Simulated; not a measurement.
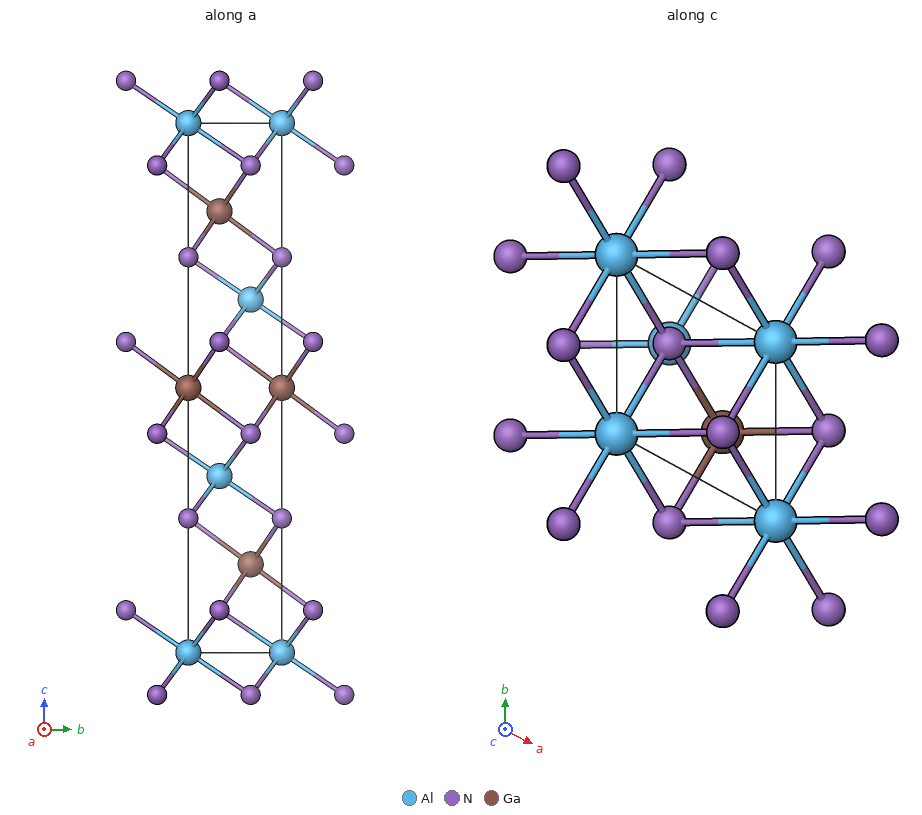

Crystal structure, ball-and-stick style, seen along the a axis and along the c axis. The drawn cell (a repeat of the simulation cell) is drawn as a box. Some atoms of the next cells are drawn as well.

AlGaN2, a = 2.92 Å, b = 2.88 Å, c = 14.31 Å, α = 90.00°, β = 90.00°, γ = 118.69°.

Theory: DFT, PBE, plane waves, PAW. Numerical settings: a kinetic-energy cutoff of 420 eV, k-points about 0.26 Å⁻¹ apart, Fermi-Dirac smearing of 0.02 eV, no spin polarisation.

**Does it come out as a metal, or with a gap?**

A semiconductor at this level, with a gap of 2.25 eV, indirect; the smallest direct gap is 2.85 eV.

**Would the cell expand or shrink if it could?**

The computed pressure is 7.6 GPa (compressed: it would expand).

Starting structure: a structure type filled with these elements by a generator (whether the compound takes this form wasn't checked). The cell was then strained or its atoms displaced on purpose. It was the input of a calculation with the program.

At this level of theory the cell isn't at rest (compressed, at 8 GPa), so its distances can differ from those at equilibrium, the more so the softer the solid.

The PBE single point behind this (4 atoms in its input) took 4.5 s (wall time) on 4 threads (processor not recorded). The program was a development build.
